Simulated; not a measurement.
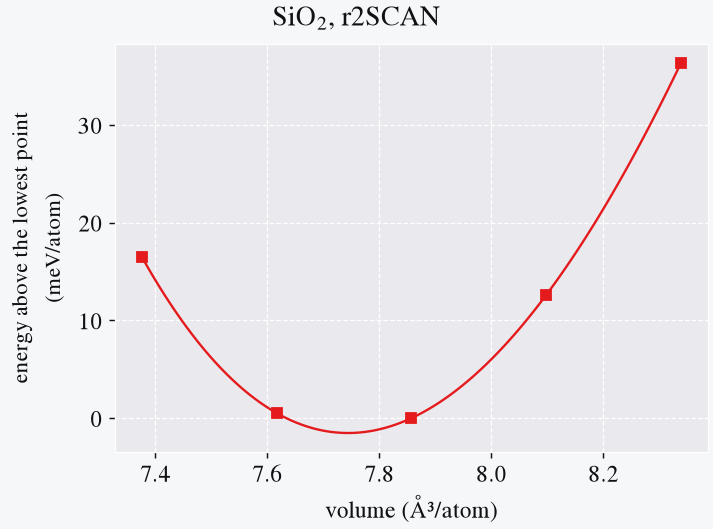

The picture above shows the energy above the lowest point against volume for SiO₂, space group Fm-3m (No. 225) (one of a set of cubic test structures, which need not be the stable phase).

How it was computed, with a development build: equation of state of a cubic crystal from periodic Kohn-Sham density functional theory without spin, third-order Birch-Murnaghan fit to the free energies; pressure of the converged LAPW basis. Level: r2SCAN.

structure type fluorite; atoms in cell 3; space group number 225; lattice centring face-centred primitive; k mesh 13×13×13; occupation method Fermi–Dirac; occupation width 0.1 eV; datasets all-electron LAPW; density tolerance 1e−09 eV; bands 18; nucleus point; search for lower states default.

From this curve and the settings, what does the calculation give for the pressure at the same points?

The pressure falls from 16.4 GPa at volume 7.3764 Å³/atom to −19.1 GPa at 8.3385 Å³/atom, and changes sign near 7.75 Å³/atom.

| volume (Å³/atom) | pressure (GPa) |
| --- | --- |
| 7.3764 | 16.4 |
| 7.6169 | 5.2 |
| 7.8574 | −4.3 |
| 8.0980 | −12.3 |
| 8.3385 | −19.1 |

Limits of the calculation: cubic model structure, not the ambient form.
